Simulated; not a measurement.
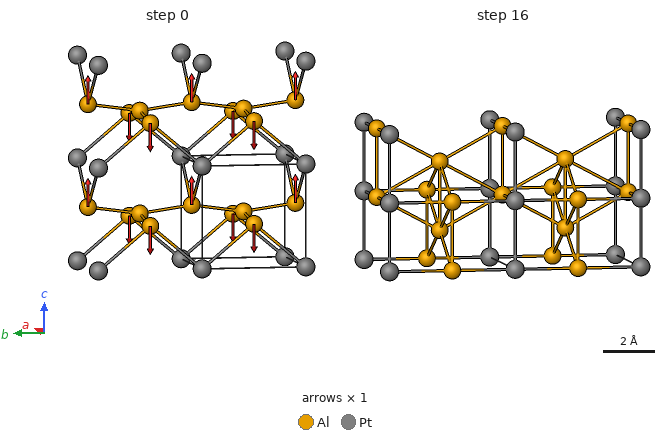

The structure of crystalline Al$_{3}$Pt (a generated structure, set up in P-4m2) (coarse preliminary run) before (left) and after (right) a relaxation, at one scale. The red arrows give the displacements (the part carried along by the change of the cell is left out), at their true length.

A ball-and-stick model of the cell of the calculation, repeated 1 × 2 × 2 with one cell outlined, seen from a free direction.

These are results of DFT PBE, scalar-relativistic, plane waves, PAW, not measurements. Settings: plane-wave cutoff 420 eV; k-point mesh 4 × 4 × 4; occupations gaussian; smearing width 0.1 eV; no spin polarisation; cell and atoms relaxed; force threshold 0.04 eV/Å; at most 70 steps.

Question: What changed between the two?

Answer: Over 14 accepted moves (16 points after the start) the energy falls by 5.000 eV per cell of the calculation. The largest force component goes from 1.5 to under 0.0001 eV/Å. Pressure: 21.25 GPa at the start and −0.02 GPa at the end. At 2 points the geometry stayed and the basis and grid were re-selected for the new cell (energy shift of 91.3 meV per cell of the calculation at most each time). The largest moves relative to the cell, 1.17 Å, are those of Al atoms. Pt stays in place. The volume changes by −2.0 %, with a = b 4.199 → 5.088 Å (+21.2 %), c 4.099 → 2.737 Å (−33.2 %). Among the contacts that change: Al–Al 4.343 → 2.889 Å, Pt–Pt 4.099 → 2.737 Å, Al–Al 4.099 → 2.737 Å, Al–Al 2.120 → 2.889 Å. New near contacts form: Al–Al (4.34 → 2.89 Å). Among the angles between lasting bonds that change: Pt–Al–Pt 100.3° → 180.0°, Al–Pt–Al 100.3° → 180.0°, Al–Al–Al 163.9° → 123.5°. The space group (tolerance 0.01 Å) goes from P-4m2 (No. 115) to P4/mmm (No. 123). Cost: 87 s on 1 thread of Intel(R) Xeon(R) Processor @ 2.50GHz (Skylake/Cascade Lake), on a shared host, peak memory 0.37 GiB.

Limits of the set-up: the k-point mesh may be coarse for a cell with partly filled bands.
